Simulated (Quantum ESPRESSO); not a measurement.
## Run report: BAs, relaxation of cell and atoms (part 2 of 3)

BAs (Pmmm, 2 atoms in the cell); Kohn-Sham DFT of a periodic cell, BLYP with D3(BJ), GBRV 1.5 LDA, no spin polarisation (Quantum ESPRESSO 7.5); cutoff 612.26 eV, 12×8×6 k-mesh, cold smearing of 0.2 eV. The structure was made by a generator; it need not be a known phase.

Geometry of the input (Å; fractional positions):
```
2.1275  0.0000  0.0000
0.0000  3.1741  0.0000
0.0000  0.0000  4.9510
B  0.0000  0.5000  0.0000
As 0.5000  0.5000  0.5000
```

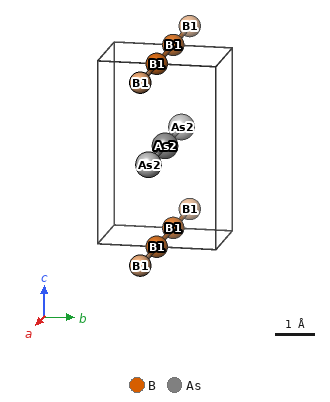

Fig. 1: The input geometry (ball-and-stick view of the cell of the calculation, seen slightly off an axis; neighbours outside the cell are drawn fainter; atoms are numbered from 1 in the order of the input). An atom can appear more than once, as a periodic image.

## Output, continued
```
    -8.3972  -1.9217   2.9341   3.8226   7.3425  10.0744  15.4834  15.8371
    17.4937

          k = 0.0417 0.1257 0.1791 (  1161 PWs)   bands (ev):

    -8.3300  -2.5229   4.0000   5.1291   6.8643   7.6538  16.0245  16.5223
    17.5735

          k = 0.0417 0.2095 0.0358 (  1143 PWs)   bands (ev):

    -8.0481  -0.4407   1.4732   1.7787   6.3690  12.0457  12.5408  17.5520
    19.2669

          k = 0.0417 0.2095 0.1074 (  1148 PWs)   bands (ev):

    -7.9874  -1.4756   1.9111   3.2979   5.8009  10.3278  13.6724  17.5991
    19.1768

          k = 0.0417 0.2095 0.1791 (  1155 PWs)   bands (ev):

    -7.9230  -2.0702   2.0860   5.1407   5.6191   7.9396  15.3941  17.6465
    18.4175

          k = 0.0417 0.2933 0.0358 (  1147 PWs)   bands (ev):

    -7.7022  -0.0390   0.6156   1.7968   5.3709  11.2517  12.3121  17.6199
    21.0254

          k = 0.0417 0.2933 0.1074 (  1152 PWs)   bands (ev):

    -7.6443  -1.0780   0.7612   3.6110   4.7642  10.5284  12.5858  17.6644
    20.2764

          k = 0.0417 0.2933 0.1791 (  1154 PWs)   bands (ev):

    -7.5831  -1.6671   0.9377   4.2074   5.7907   8.1735  14.4675  17.7081
    17.9951

          k = 0.1250 0.0419 0.0358 (  1152 PWs)   bands (ev):

    -8.2656  -0.7816   1.3181   6.0556   9.4267  12.0964  13.0597  15.0358
    17.5630

          k = 0.1250 0.0419 0.1074 (  1156 PWs)   bands (ev):

    -8.2000  -1.8005   3.1261   6.2149   9.0305  10.2360  13.1961  15.1352
    17.3759

          k = 0.1250 0.0419 0.1791 (  1163 PWs)   bands (ev):

    -8.1301  -2.4019   5.3284   6.4147   7.8084   8.6215  13.3490  15.2328
    17.0267

          k = 0.1250 0.1257 0.0358 (  1150 PWs)   bands (ev):

    -8.0130  -0.5227   1.5471   4.1332   8.2013  12.2144  14.9855  15.2265
    15.7350

          k = 0.1250 0.1257 0.1074 (  1149 PWs)   bands (ev):

    -7.9486  -1.5385   3.3462   4.2835   7.7111  10.4017  15.3629  15.7781
    15.9332

          k = 0.1250 0.1257 0.1791 (  1154 PWs)   bands (ev):

    -7.8801  -2.1362   4.4651   5.5282   7.2373   8.0155  15.5846  15.7558
    16.9944

          k = 0.1250 0.2095 0.0358 (  1153 PWs)   bands (ev):

    -7.6024  -0.0852   1.9102   2.2388   6.7502  12.3417  12.9656  15.5340
    17.4476

          k = 0.1250 0.2095 0.1074 (  1155 PWs)   bands (ev):

    -7.5406  -1.0982   2.3758   3.7052   6.1889  10.6487  14.1008  15.6900
    17.2802

          k = 0.1250 0.2095 0.1791 (  1154 PWs)   bands (ev):

    -7.4749  -1.6892   2.5535   5.5527   5.9902   8.2987  15.7780  15.9015
    17.0139

          k = 0.1250 0.2933 0.0358 (  1148 PWs)   bands (ev):

    -7.2585   0.3094   1.0816   2.2254   5.7709  11.7004  12.5819  15.6961
    17.8489

          k = 0.1250 0.2933 0.1074 (  1146 PWs)   bands (ev):

    -7.1994  -0.7070   1.2293   4.0110   5.1701  10.8447  13.0180  15.8424
    17.6912

          k = 0.1250 0.2933 0.1791 (  1153 PWs)   bands (ev):

    -7.1369  -1.2927   1.4082   4.6184   6.1715   8.5286  14.8636  16.0257
    17.4371

          k = 0.2083 0.0419 0.0358 (  1148 PWs)   bands (ev):

    -7.3649  -0.0628   2.1974   6.9558  10.0778  11.3909  12.5302  13.1831
    15.5129

          k = 0.2083 0.0419 0.1074 (  1155 PWs)   bands (ev):

    -7.2970  -1.0378   3.9477   7.1212   9.7029  10.8341  11.5256  13.1042
    15.4339

          k = 0.2083 0.0419 0.1791 (  1159 PWs)   bands (ev):

    -7.2245  -1.6309   6.1130   7.3337   8.5237   9.2985  11.6853  12.9646
    15.4164

          k = 0.2083 0.1257 0.0358 (  1152 PWs)   bands (ev):

    -7.1142   0.1883   2.4235   5.0333   8.8683  11.8112  12.6413  14.0280
    15.8801

          k = 0.2083 0.1257 0.1074 (  1151 PWs)   bands (ev):

    -7.0475  -0.7822   4.1639   5.1869   8.4079  10.9894  11.9872  13.7137
    16.7307

          k = 0.2083 0.1257 0.1791 (  1151 PWs)   bands (ev):

    -6.9763  -1.3715   5.3752   6.3115   7.9530   8.7112  12.2484  13.3062
    17.6418

          k = 0.2083 0.2095 0.0358 (  1151 PWs)   bands (ev):

    -6.7074   0.6105   2.7822   3.1485   7.4789  12.1804  12.7945  13.8297
    14.4435

          k = 0.2083 0.2095 0.1074 (  1149 PWs)   bands (ev):

    -6.6431  -0.3547   3.2923   4.5131   6.9392  11.2221  12.3804  14.0793
    14.9450

          k = 0.2083 0.2095 0.1791 (  1147 PWs)   bands (ev):

    -6.5746  -0.9371   3.4747   6.3568   6.7172   8.9866  12.6986  13.5963
    16.5048

          k = 0.2083 0.2933 0.0358 (  1149 PWs)   bands (ev):

    -6.3672   0.9877   2.0040   3.0846   6.5469  12.4349  12.5873  13.0114
    14.6524

          k = 0.2083 0.2933 0.1074 (  1142 PWs)   bands (ev):

    -6.3056   0.0219   2.1550   4.8046   5.9634  11.4062  12.6504  13.8664
    14.2923

          k = 0.2083 0.2933 0.1791 (  1149 PWs)   bands (ev):

    -6.2402  -0.5548   2.3381   5.4250   6.9182   9.2068  12.9979  13.7807
    15.6117

          k = 0.2917 0.0419 0.0358 (  1145 PWs)   bands (ev):

    -6.0067   0.9841   3.5071   7.5951   8.3244  10.9781  11.1952  12.6932
    16.0261

          k = 0.2917 0.0419 0.1074 (  1147 PWs)   bands (ev):

    -5.9350   0.0801   5.1565   7.7080   8.5212  10.5532  10.8447  11.5322
    16.1101

          k = 0.2917 0.0419 0.1791 (  1152 PWs)   bands (ev):

    -5.8580  -0.4973   7.2352   7.8411   8.8111   9.4751  10.0885  10.5481
    16.3019

          k = 0.2917 0.1257 0.0358 (  1147 PWs)   bands (ev):

    -5.7590   1.2204   3.7288   6.2834   7.9667   9.9678  11.5203  12.8114
    17.1926

          k = 0.2917 0.1257 0.1074 (  1151 PWs)   bands (ev):

    -5.6884   0.3237   5.3645   6.4211   8.1314   9.5069  11.0831  11.6850
    17.8413

          k = 0.2917 0.1257 0.1791 (  1149 PWs)   bands (ev):

    -5.6126  -0.2490   6.5827   7.4284   8.4201   8.9495   9.6427  10.7750
    18.7751

          k = 0.2917 0.2095 0.0358 (  1145 PWs)   bands (ev):

    -5.3577   1.6128   4.0795   4.4716   8.0676   8.9060  11.7955  12.9925
    15.1343

          k = 0.2917 0.2095 0.1074 (  1148 PWs)   bands (ev):

    -5.2894   0.7277   4.6166   5.6973   7.8545   8.7523  11.3267  11.9200
    16.1021

          k = 0.2917 0.2095 0.1791 (  1145 PWs)   bands (ev):

    -5.2164   0.1634   4.7988   7.4758   7.7378   8.8062   9.8870  11.0340
    17.3321

          k = 0.2917 0.2933 0.0358 (  1146 PWs)   bands (ev):

    -5.0232   1.9561   3.3578   4.3682   7.6081   8.7749  11.9709  13.1511
    13.9579

          k = 0.2917 0.2933 0.1074 (  1142 PWs)   bands (ev):

    -4.9576   1.0783   3.5109   5.9654   7.0812   8.9021  11.4909  12.1118
    15.0443

          k = 0.2917 0.2933 0.1791 (  1137 PWs)   bands (ev):

    -4.8874   0.5213   3.6975   6.5803   7.9671   9.0708  10.0769  11.2357
    16.4764

          k = 0.3750 0.0419 0.0358 (  1148 PWs)   bands (ev):

    -4.1877   2.2492   4.2028   5.2474   8.6562   9.9710  11.7132  11.9760
    17.5514

          k = 0.3750 0.0419 0.1074 (  1150 PWs)   bands (ev):

    -4.1104   1.4919   4.2368   6.7306   8.1914  10.1227  11.6421  11.6914
    17.5010

          k = 0.3750 0.0419 0.1791 (  1147 PWs)   bands (ev):

    -4.0268   0.9564   4.3358   7.6578   8.7405  10.3815  10.5424  11.3141
    17.7381

          k = 0.3750 0.1257 0.0358 (  1150 PWs)   bands (ev):

    -3.9448   2.4512   4.4425   5.4658   7.9252   9.1605  11.0312  11.8706
    17.8544

          k = 0.3750 0.1257 0.1074 (  1154 PWs)   bands (ev):

    -3.8687   1.7120   4.4631   6.9240   7.9921   8.7601  10.7060  11.7869
    17.7009

          k = 0.3750 0.1257 0.1791 (  1153 PWs)   bands (ev):

    -3.7864   1.1853   4.5536   7.7710   8.6220   8.9153  10.3504  10.7031
    17.7103

          k = 0.3750 0.2095 0.0358 (  1151 PWs)   bands (ev):

    -3.5526   2.7757   4.8360   5.8078   6.2962   9.1436   9.9640  12.1100
    16.0308

          k = 0.3750 0.2095 0.1074 (  1147 PWs)   bands (ev):

    -3.4789   2.0693   4.8297   6.4618   7.2579   8.6251   9.5977  12.0025
    15.8802

          k = 0.3750 0.2095 0.1791 (  1147 PWs)   bands (ev):

    -3.3995   1.5591   4.9014   6.7380   8.0016   8.9820   9.4216  10.9501
    15.9620

          k = 0.3750 0.2933 0.0358 (  1143 PWs)   bands (ev):

    -3.2273   3.0464   5.0176   5.3930   6.1105   8.7689   9.6468  12.3010
    14.9501

          k = 0.3750 0.2933 0.1074 (  1144 PWs)   bands (ev):

    -3.1563   2.3694   5.0958   5.4583   7.4991   8.3459   9.2073  12.1758
    14.8015

          k = 0.3750 0.2933 0.1791 (  1143 PWs)   bands (ev):

    -3.0800   1.8753   5.2014   5.6309   7.9050   8.5521   9.5257  11.1548
    14.9008

          k = 0.4583 0.0419 0.0358 (  1148 PWs)   bands (ev):

    -1.9252   0.8375   3.9979   6.6035   7.3479   9.6257  11.5410  12.3998
    18.1154

          k = 0.4583 0.0419 0.1074 (  1153 PWs)   bands (ev):

    -1.8450   0.9634   3.2170   5.9855   8.6435  10.4991  11.6668  12.3034
    17.8957

          k = 0.4583 0.0419 0.1791 (  1154 PWs)   bands (ev):

    -1.7584   1.1416   2.5813   5.5422  10.1288  10.9783  11.8761  12.1159
    17.0535

          k = 0.4583 0.1257 0.0358 (  1145 PWs)   bands (ev):

    -1.6951   1.0767   4.1923   6.7989   7.5566   9.7906  10.0653  11.3615
    15.8972

          k = 0.4583 0.1257 0.1074 (  1153 PWs)   bands (ev):

    -1.6176   1.2076   3.4180   6.2044   8.8284  10.0998  10.6985  11.2994
    15.6222

          k = 0.4583 0.1257 0.1791 (  1154 PWs)   bands (ev):

    -1.5341   1.3982   2.7749   5.7771  10.2436  10.2901  11.1311  11.1934
    15.3932

          k = 0.4583 0.2095 0.0358 (  1150 PWs)   bands (ev):

    -1.3294   1.4733   4.5135   7.1214   7.8824   8.2727  10.0838  10.1839
    14.1336

          k = 0.4583 0.2095 0.1074 (  1155 PWs)   bands (ev):

    -1.2571   1.6153   3.7459   6.5909   8.2969   9.1108  10.1144  10.9529
    13.7687

          k = 0.4583 0.2095 0.1791 (  1146 PWs)   bands (ev):

    -1.1799   1.8346   3.0817   6.1970   8.3880  10.0238  10.5310  11.3839
    13.4770

          k = 0.4583 0.2933 0.0358 (  1152 PWs)   bands (ev):

    -1.0330   1.8210   4.8045   6.9326   7.6376   8.1840   9.1874  10.3688
    13.1574

          k = 0.4583 0.2933 0.1074 (  1146 PWs)   bands (ev):

    -0.9665   1.9766   4.0318   6.9463   7.1458   9.1390   9.4189  11.1583
    12.7401

          k = 0.4583 0.2933 0.1791 (  1145 PWs)   bands (ev):

    -0.8958   2.2345   3.3333   6.6336   7.1655   9.1481  10.6937  11.5968
    12.4107

     the Fermi energy is     6.7653 ev

!    total energy              =     -46.33564200 Ry
     estimated scf accuracy    <          1.5E-10 Ry
     smearing contrib. (-TS)   =      -0.00002194 Ry
     internal energy E=F+TS    =     -46.33562006 Ry

     The total energy is F=E-TS. E is the sum of the following terms:
     one-electron contribution =       4.83923569 Ry
     hartree contribution      =       1.50741337 Ry
     xc contribution           =     -34.23110667 Ry
     ewald contribution        =     -18.35137201 Ry
     DFT-D3 Dispersion         =      -0.09979044 Ry

     convergence has been achieved in  10 iterations

     Forces acting on atoms (cartesian axes, Ry/au):

     atom    1 type  1   force =     0.00000000    0.00000000    0.00000000
     atom    2 type  2   force =     0.00000000    0.00000000    0.00000000

     Total force =     0.000000     Total SCF correction =     0.000000

     Computing stress (Cartesian axis) and pressure

          total   stress  (Ry/bohr**3)                   (kbar)     P=       78.17
   0.00201492   0.00000000   0.00000000          296.40        0.00        0.00
   0.00000000  -0.00031610   0.00000000            0.00      -46.50        0.00
   0.00000000   0.00000000  -0.00010472            0.00        0.00      -15.40

     BFGS Geometry Optimization
     Energy error            =      2.2E-02 Ry
     Gradient error          =      0.0E+00 Ry/Bohr
     Cell gradient error     =      3.0E+02 kbar

     number of scf cycles    =   1
     number of bfgs steps    =   0

     enthalpy           new  =     -46.3356419968 Ry

     new trust radius        =       0.1513278556 bohr
     new conv_thr            =       0.0000000004 Ry

     new unit-cell volume =    235.11528 a.u.^3 (    34.84049 Ang^3 )
     density =      4.08607 g/cm^3

CELL_PARAMETERS (bohr)
   4.223009275   0.000000000   0.000000000
   0.000000000   5.950709785   0.000000000
   0.000000000   0.000000000   9.355996589

ATOMIC_POSITIONS (bohr)
B                0.0000000000        2.9753548926        0.0000000000
As               2.1115046378        2.9753548926        4.6779982943

     NEW-OLD atomic charge density approx. for the potential
     New effective cutoffs (rho, wfc):  365.28   45.65

     Self-consistent Calculation

[... 131 further cycles ...]
     iteration #  2     ecut=    45.00 Ry     beta= 0.50
     Davidson diagonalization with overlap
     ethr =  6.87E-04,  avg # of iterations =  1.0

     total energy              =     -46.41747548 Ry
     estimated scf accuracy    <       0.00945055 Ry

     iteration #  3     ecut=    45.00 Ry     beta= 0.50
     Davidson diagonalization with overlap
     ethr =  1.18E-04,  avg # of iterations =  1.0

     total energy              =     -46.41849372 Ry
     estimated scf accuracy    <       0.00083426 Ry

     iteration #  4     ecut=    45.00 Ry     beta= 0.50
     Davidson diagonalization with overlap
     ethr =  1.04E-05,  avg # of iterations =  1.4

     total energy              =     -46.41851526 Ry
     estimated scf accuracy    <       0.00011240 Ry

     iteration #  5     ecut=    45.00 Ry     beta= 0.50
     Davidson diagonalization with overlap
     ethr =  1.40E-06,  avg # of iterations =  1.7

     total energy              =     -46.41853282 Ry
     estimated scf accuracy    <       0.00000658 Ry

     iteration #  6     ecut=    45.00 Ry     beta= 0.50
     Davidson diagonalization with overlap
     ethr =  8.23E-08,  avg # of iterations =  2.0

     total energy              =     -46.41853390 Ry
     estimated scf accuracy    <       0.00000030 Ry

     iteration #  7     ecut=    45.00 Ry     beta= 0.50
     Davidson diagonalization with overlap
     ethr =  3.71E-09,  avg # of iterations =  4.4

     total energy              =     -46.41853424 Ry
     estimated scf accuracy    <       0.00000005 Ry

     iteration #  8     ecut=    45.00 Ry     beta= 0.50
     Davidson diagonalization with overlap
     ethr =  5.83E-10,  avg # of iterations =  2.6

     total energy              =     -46.41853426 Ry
     estimated scf accuracy    <          2.2E-09 Ry

     iteration #  9     ecut=    45.00 Ry     beta= 0.50
     Davidson diagonalization with overlap
     ethr =  2.75E-11,  avg # of iterations =  4.5

     total energy              =     -46.41853426 Ry
     estimated scf accuracy    <          3.1E-10 Ry

     iteration # 10     ecut=    45.00 Ry     beta= 0.50
     Davidson diagonalization with overlap
     ethr =  3.83E-12,  avg # of iterations =  2.3

     total energy              =     -46.41853426 Ry
     estimated scf accuracy    <          1.1E-11 Ry

     iteration # 11     ecut=    45.00 Ry     beta= 0.50
     Davidson diagonalization with overlap
     ethr =  1.43E-13,  avg # of iterations =  4.8

     End of self-consistent calculation

          k = 0.0344 0.0555 0.0358 (  1047 PWs)   bands (ev):

    -7.5930   0.0409   2.1822  11.9686  12.5444  13.9868  14.3782  16.0008
    18.8417

          k = 0.0344 0.0555 0.1074 (  1048 PWs)   bands (ev):

    -7.5299  -0.9550   3.9492  10.8256  12.1971  13.8630  14.3680  15.6973
    18.9036

          k = 0.0344 0.0555 0.1791 (  1049 PWs)   bands (ev):

    -7.4630  -1.5482   6.0854   8.5515  12.5751  13.3595  14.7202  15.2244
    18.9739

          k = 0.0344 0.1664 0.0358 (  1048 PWs)   bands (ev):

    -6.8075   0.7014   2.8821   9.4752  12.4738  13.0367  13.1232  14.8282
    19.7844

          k = 0.0344 0.1664 0.1074 (  1052 PWs)   bands (ev):

    -6.7433  -0.2739   4.6093   9.5272  11.5814  12.4608  12.9803  14.4495
    19.8783

          k = 0.0344 0.1664 0.1791 (  1053 PWs)   bands (ev):

    -6.6751  -0.8616   6.6936   8.8486  10.2417  12.2015  13.3065  13.8824
    19.9771

          k = 0.0344 0.2773 0.0358 (  1066 PWs)   bands (ev):

    -5.2573   1.9997   4.1631   4.9192   9.6259  13.6451  13.8897  15.7836
    16.3089

          k = 0.0344 0.2773 0.1074 (  1059 PWs)   bands (ev):
```

The BLYP+D3(BJ) cell relaxation behind this (2 atoms in its input) needed 2.1 min of wall time on one thread of Intel Xeon 6975P-C (Granite Rapids). Command: `OMP_NUM_THREADS=1 pw.x -in pw.in > pw.out`. The host was shared with other jobs.
